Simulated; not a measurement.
## Two runs on BAs

System: BAs (F-43m, 2 atoms in the cell).
Method of run 1: DFT, r2SCAN, plane waves, PAW, no spin polarisation.

The structure was built on a prototype by a generator. The geometry comes from this level: PBE. Text and figures count atoms from 1; the logs count them from 0 in places.

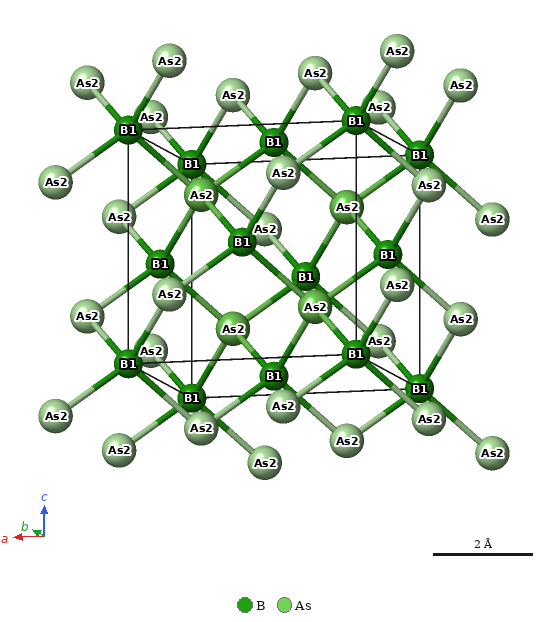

**Figure 1.** The starting structure (ball-and-stick view of the cell 4 times as large as that of the calculation, set on its symmetry axes, seen at an oblique angle; neighbours outside the cell are drawn fainter; atoms are numbered from 1 in the order of the input). Near neighbours in the crystal (not all of them lie inside the picture): B has 4 As at 2.08 Å; As has 4 B at 2.08 Å.

## Input, run 1
```yaml
crystal:
  lattice:
    - [0.0, 2.4046251121, 2.4046251121]
    - [2.4046251121, 0.0, 2.4046251121]
    - [2.4046251121, 2.4046251121, 0.0]
  atoms:
    - { symbol: B, position: [0.0, 0.0, 0.0] }
    - { symbol: As, position: [0.25, 0.25, 0.25] }
kpoints:
  mp_grid: { grid: [8, 8, 8] }
hamiltonian:
  xc: r2scan
scf:
  occupations: { method: fermi_dirac, width: 0.02 }
relax:
  f_tol: 0.005
  cell: {}
output:
  write_density: true
  write_potential: true
  elf: true
  volumetric_format: npy
```

Launched with:
```bash
dft run input.yaml --threads 4 --pin off --max-ram 7372MiB --backend cpu --events-out ev --progress --plain --runs-dir out
```

Hardware: 4 threads of Arm Neoverse V1, 24 GiB of memory available, shared host.

## Output, shortened to warnings, some set-up lines, iterations and results (run 1)
```
Basis set: ecut = 500 eV, 725 PW (Γ), exchange–correlation on 100×100×100 points (64 copies of the dense FFT grid, shifted against one another)
Symmetry: 24 space group operations
k-points: 29 of 512 (time reversal used)
Initial density: superposition of atomic densities (neutral atoms: chi_scale 0, normalization atom), corrected by the library's trained network
[...]
SCF iter   1: F=—  HF=-5021.313215 eV  |F-HF|=—  |Δ(HF+E_count)|=         —  Δρ=5.84e-3  dr2=1.07e-2  dr2_τ=9.00e-2  ethr=1.77e-3  ⟨swp⟩=6.0  Hψ=2116  notcnv=0
SCF iter   2: F=—  HF=-5021.336466 eV  |F-HF|=—  |Δ(HF+E_count)|=   2.33e-2  Δρ=2.43e-3  dr2=8.95e-4  dr2_τ=1.14e-4  ethr=5.94e-5  ⟨swp⟩=2.9  Hψ=1033  notcnv=0
SCF iter   3: F=—  HF=-5021.336524 eV  |F-HF|=—  |Δ(HF+E_count)|=   5.77e-5  Δρ=1.32e-3  dr2=2.16e-4  dr2_τ=3.11e-6  ethr=4.97e-6  ⟨swp⟩=3.0  Hψ=745  notcnv=0
SCF iter   4: F=—  HF=-5021.336585 eV  |F-HF|=—  |Δ(HF+E_count)|=   6.13e-5  Δρ=1.08e-4  dr2=1.76e-6  dr2_τ=1.09e-7  ethr=1.20e-6  ⟨swp⟩=1.0  Hψ=377  notcnv=0
SCF iter   5: F=—  HF=-5021.336586 eV  |F-HF|=—  |Δ(HF+E_count)|=   8.10e-7  Δρ=1.89e-5  dr2=5.21e-8  dr2_τ=3.53e-9  ethr=9.79e-9  ⟨swp⟩=2.0  Hψ=470  notcnv=0
[... 17 lines ...]
SCF iter   2: F=—  HF=-5021.339592 eV  |F-HF|=—  |Δ(HF+E_count)|=   3.95e-7  Δρ=7.07e-6  dr2=5.67e-9  dr2_τ=1.53e-9  ethr=1.74e-10  ⟨swp⟩=2.0  Hψ=638  notcnv=0
SCF iter   3: F=—  HF=-5021.339592 eV  |F-HF|=—  |Δ(HF+E_count)|=   6.37e-9  Δρ=3.44e-6  dr2=1.21e-9  dr2_τ=1.62e-10  ethr=3.15e-11  ⟨swp⟩=2.1  Hψ=494  notcnv=0
SCF iter   4: F=-5021.339592 eV  HF=-5021.339592 eV  |F-HF|=1.82e-12  |Δ(HF+E_count)|=   2.35e-9  Δρ=2.66e-7  dr2=1.53e-11  dr2_τ=1.51e-12  ethr=1.00e-12  ⟨swp⟩=4.4  Hψ=1785  …
SCF 4 converged in 4 iterations: F = -5021.339592 eV  dr2 = 1.53e-11
relax step   4: F+E_penalty+E_count = -5021.33959189 eV  Δ(F+E_penalty+E_count) = +5.650e-5 eV  max|allowed force component| = 5.320e-17 eV/Å  Δτ_max = 0.0000 Å  P = +0.011 …
basis re-selected at this cell: Δ(F+E_penalty+E_count) = +5.650e-5 eV, ΔP = -0.002 GPa vs the last step (what re-selecting the basis moved, of the pressure what is left beyond the Pulay correction that the steps carried, after the strain that the cell walked since its last selection, with what the …
SCF converged after 4 iterations
Free energy (F): -5021.339592 eV
Harris-Foulkes:  -5021.339592 eV  (|F-HF|=1.82e-12)
Internal energy: -5021.339592 eV  (E = F + TS)
E sigma→0 (E₀):  -5021.339592 eV
Fermi energy:    11.656635 eV
--- Per-component energies (eV) ---
  E_band       = -223.651540
  E_kinetic    = 151.426950
  E_local      = -1698.064786  (includes V_loc(G=0)·N_el)
  E_nonlocal   = -657.632006
  E_hartree    = 942.517011
  E_xc         = -105.606414
  E_vxc        = -125.552813  (∫ρ·V_xc dr)
  E_paw        = -1929.159375  (= ΣΔE_a)
  E_vpaw       = 214.889839  (= ΣTr[D̂ρ^β])
  E_aug_tail   = -0.000007  (compensation charges beyond the density's cutoff)
  E_vtau       = 6.247233  (kinetic-family band-sum trace: ∫τ·v_τ [+ j·A + Jᵃ·Aᵃ] dr)
  E_ewald      = -1723.345116
  E_core_change = -1.475850  (= ΣΔE_core)
  E_smearing   = -0.000000  (= −TS)
  E_closure    = -0.000000  (closes the sum)
  Σ components = -5021.339592   (vs F -5021.339592, Δ=0.00e0)
--- Forces (eV/Å), atoms counted from 1 ---
  atom   1  B      0.00000000    -0.00000000    -0.00000000
  atom   2  As    -0.00000000    -0.00000000    -0.00000000
  max |Σ_I F_I| component: 1.34e-16 eV/Å
--- Stress (GPa, compression-positive) ---
        0.010811       0.000000       0.000000
        0.000000       0.010811       0.000000
        0.000000       0.000000       0.010811
  P = ⅓ Tr σ = 0.0108 GPa (0.108 kbar)
--- Relaxed structure (3 steps of the walk, 3 accepted, 1 SCFs on fresh bases) ---
  F+E_penalty+E_count = -5021.33959189 eV   max|allowed force component| = 5.320e-17 eV/Å   (the final SCF, on the basis selected at the relaxed cell)
  cell:  # Å, volume = 27.3679 Å³
    - [6.154254033481704e-34, 2.391867735349197, 2.391867735349197]
    - [2.391867735349197, 3.4943106019341786e-33, 2.391867735349197]
    - [2.391867735349197, 2.391867735349197, 3.7705753043427365e-33]
  atoms:
    - { symbol: B, position: [-5.322829474610104e-34, 7.892471289939118e-34, 5.923524963907796e-34] }
    - { symbol: As, position: [0.25, 0.25, 0.25] }
```

For run 2 the input was changed thus:
```diff
-  xc: r2scan
+  xc: pbesol
```

Predict how the results change.

The total energies belong to different methods, so their difference says nothing on which is more stable or more accurate. The gap on the mesh goes from 1.39 to 1.10 eV. The volume per atom goes from 13.68 to 13.55 Å³. The functional changes from r2SCAN to PBEsol. The SCF takes 21 iterations over all geometry steps against 19. The default cutoff goes from 500 to 420 eV with the change.

## Output, shortened to warnings, some set-up lines, iterations and results (run 2)
```
Basis set: ecut = 420 eV, 537 PW (Γ), exchange–correlation on 48×48×48 points (8 copies of the dense FFT grid, shifted against one another)
Symmetry: 24 space group operations
k-points: 29 of 512 (time reversal used)
Initial density: superposition of atomic densities (neutral atoms: chi_scale 0, normalization atom), corrected by the library's trained network
[...]
SCF iter   1: F=—  HF=-4965.759942 eV  |F-HF|=—  |Δ(HF+E_count)|=         —  Δρ=4.67e-3  dr2=8.53e-3  ethr=1.77e-3  ⟨swp⟩=6.0  Hψ=2068  notcnv=0
SCF iter   2: F=—  HF=-4965.757345 eV  |F-HF|=—  |Δ(HF+E_count)|=   2.60e-3  Δρ=1.02e-3  dr2=3.70e-4  ethr=4.74e-5  ⟨swp⟩=2.1  Hψ=760  notcnv=0
SCF iter   3: F=—  HF=-4965.757246 eV  |F-HF|=—  |Δ(HF+E_count)|=   9.93e-5  Δρ=3.82e-4  dr2=3.31e-5  ethr=2.06e-6  ⟨swp⟩=2.1  Hψ=730  notcnv=0
SCF iter   4: F=—  HF=-4965.757258 eV  |F-HF|=—  |Δ(HF+E_count)|=   1.26e-5  Δρ=1.60e-4  dr2=4.45e-6  ethr=1.84e-7  ⟨swp⟩=2.0  Hψ=498  notcnv=0
SCF iter   5: F=-4965.757262 eV  HF=-4965.757262 eV  |F-HF|=1.26e-7  |Δ(HF+E_count)|=   3.68e-6  Δρ=2.67e-5  dr2=9.43e-8  ethr=2.47e-8  ⟨swp⟩=2.0  Hψ=484  notcnv=0
[... 19 lines ...]
SCF iter   3: F=—  HF=-4965.765093 eV  |F-HF|=—  |Δ(HF+E_count)|=   4.33e-8  Δρ=7.56e-6  dr2=3.87e-9  ethr=1.63e-10  ⟨swp⟩=2.2  Hψ=469  notcnv=0
SCF iter   4: F=—  HF=-4965.765093 eV  |F-HF|=—  |Δ(HF+E_count)|=   4.73e-9  Δρ=1.39e-6  dr2=2.19e-10  ethr=2.15e-11  ⟨swp⟩=3.0  Hψ=638  notcnv=0
SCF iter   5: F=-4965.765093 eV  HF=-4965.765093 eV  |F-HF|=1.82e-12  |Δ(HF+E_count)|=  1.53e-10  Δρ=1.66e-7  dr2=3.29e-12  ethr=1.00e-12  ⟨swp⟩=4.0  Hψ=1527  notcnv=0
SCF 4 converged in 5 iterations: F = -4965.765093 eV  dr2 = 3.29e-12
relax step   4: F+E_penalty+E_count = -4965.76509301 eV  Δ(F+E_penalty+E_count) = +3.879e-4 eV  max|allowed force component| = 6.867e-17 eV/Å  Δτ_max = 0.0000 Å  P = +0.021 …
basis re-selected at this cell: Δ(F+E_penalty+E_count) = +3.879e-4 eV, ΔP = -0.016 GPa vs the last step (what re-selecting the basis moved, of the pressure what is left beyond the Pulay correction that the steps carried, after the strain that the cell walked since its last selection, with what the …
SCF converged after 5 iterations
Free energy (F): -4965.765093 eV
Harris-Foulkes:  -4965.765093 eV  (|F-HF|=1.82e-12)
Internal energy: -4965.765093 eV  (E = F + TS)
E sigma→0 (E₀):  -4965.765093 eV
Fermi energy:    11.670402 eV
--- Per-component energies (eV) ---
  E_band       = -210.742504
  E_kinetic    = 152.108297
  E_local      = -1691.219493  (includes V_loc(G=0)·N_el)
  E_nonlocal   = -655.489583
  E_hartree    = 937.809030
  E_xc         = -110.768261
  E_vxc        = -117.598861  (∫ρ·V_xc dr)
  E_paw        = -1870.020151  (= ΣΔE_a)
  E_vpaw       = 225.839127  (= ΣTr[D̂ρ^β])
  E_aug_tail   = 0.000007  (compensation charges beyond the density's cutoff)
  E_ewald      = -1729.166079
  E_core_change = 0.981140  (= ΣΔE_core)
  E_smearing   = -0.000000  (= −TS)
  E_closure    = -0.000000  (closes the sum)
  Σ components = -4965.765093   (vs F -4965.765093, Δ=0.00e0)
--- Forces (eV/Å), atoms counted from 1 ---
  atom   1  B      0.00000000     0.00000000    -0.00000000
  atom   2  As    -0.00000000    -0.00000000    -0.00000000
  max |Σ_I F_I| component: 1.22e-16 eV/Å
--- Stress (GPa, compression-positive) ---
        0.020791      -0.000000      -0.000000
       -0.000000       0.020791       0.000000
       -0.000000       0.000000       0.020791
  P = ⅓ Tr σ = 0.0208 GPa (0.208 kbar)
--- Relaxed structure (3 steps of the walk, 3 accepted, 1 SCFs on fresh bases) ---
  F+E_penalty+E_count = -4965.76509301 eV   max|allowed force component| = 6.867e-17 eV/Å   (the final SCF, on the basis selected at the relaxed cell)
  cell:  # Å, volume = 27.0924 Å³
    - [-5.907446950638326e-34, 2.3838158929165014, 2.3838158929165014]
    - [2.3838158929165014, 3.210084380724222e-33, 2.3838158929165014]
    - [2.3838158929165014, 2.3838158929165014, 5.778470346055656e-33]
  atoms:
    - { symbol: B, position: [-5.110083155483837e-34, 6.077870332685674e-34, 5.001624247693977e-34] }
    - { symbol: As, position: [0.25, 0.25, 0.25] }
```

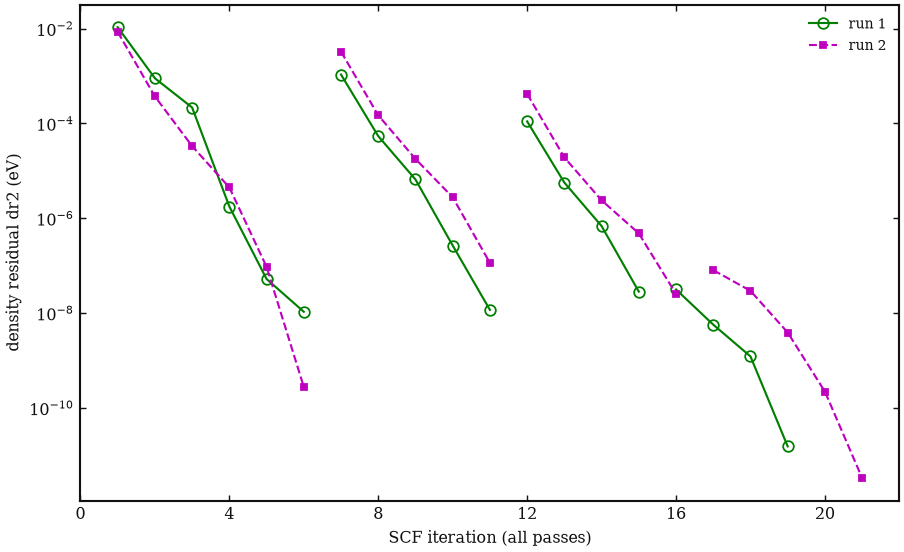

**Figure 2.** Convergence of the two runs: density residual dr2 against the SCF iteration. A break in a curve parts two SCF passes. Run 1 takes 19 iterations in all, and run 2 takes 21.

## The two runs side by side

```csv
quantity,run 1,run 2
outcome,converged,converged
free energy per atom (eV),−2510.6698,−2482.8825
gap on the mesh (eV),1.39,1.10
pressure (GPa),0.01,0.02
volume per atom (Å³),13.68,13.55
largest force (eV/Å),0.000,0.000
SCF iterations,19,21
irreducible k-points,29,29
wall time (shared host),3.4 s,1.6 s
```
